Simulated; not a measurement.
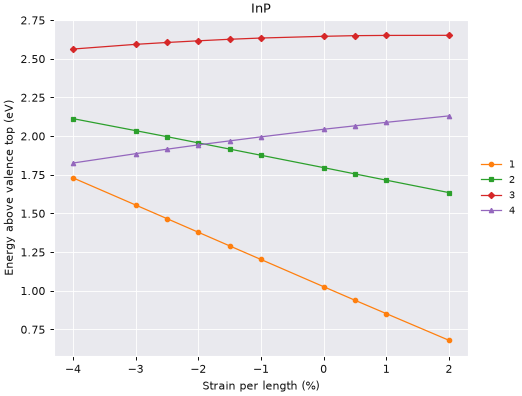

Lowest conduction level at each named k point, counted from the valence-band top at Γ. The names follow the standardised cell of this lattice; in reduced coordinates of the cell that was run, L is (0, 0, 0.5), X is (−0.5, −0.5, 0) and U is (−0.375, −0.375, 0.25). The curves are numbered.

System: zincblende InP, space group F-43m, 2 atoms in the primitive cell, relaxed with r2SCAN; unstrained, cubic a = 5.908 Å. All lengths are scaled by the strain listed; symmetry fixes the atoms. Points keep the names and reduced coordinates of the unstrained primitive cell. Level of theory: r2SCAN, built-in PAW set, no spin polarisation, no spin-orbit coupling, 8×8×8 k mesh, 500 eV cutoff.

Question: Which curve belongs to which k point: L, U, X and Γ?

Answer: 1 is Γ; 2 is L; 3 is U; 4 is X. Γ falls by 1.05 eV, L falls by 0.48 eV, X rises by 0.30 eV and U rises by 0.09 eV.

Question: How fast do the levels move with strain?

Answer: Straight lines through the points have slopes of −175 at Γ, −80 at L, +51 at X and +15 at U (meV for each 1 % of strain).

Spin-orbit coupling is left out, which matters for In. The PAW data sets were made with another functional. LDA, GGA and most meta-GGA functionals understate gaps.

Time and hardware: 10 timed runs behind this (r2SCAN single point; inputs of 2 atoms) needed 2.2 to 5.7 s of wall time each (median 2.8 s), on 2 to 4 threads of various AMD EPYC, Arm Neoverse and Intel Xeon processors (where recorded). Some hosts were shared with other jobs. The program was a development build.
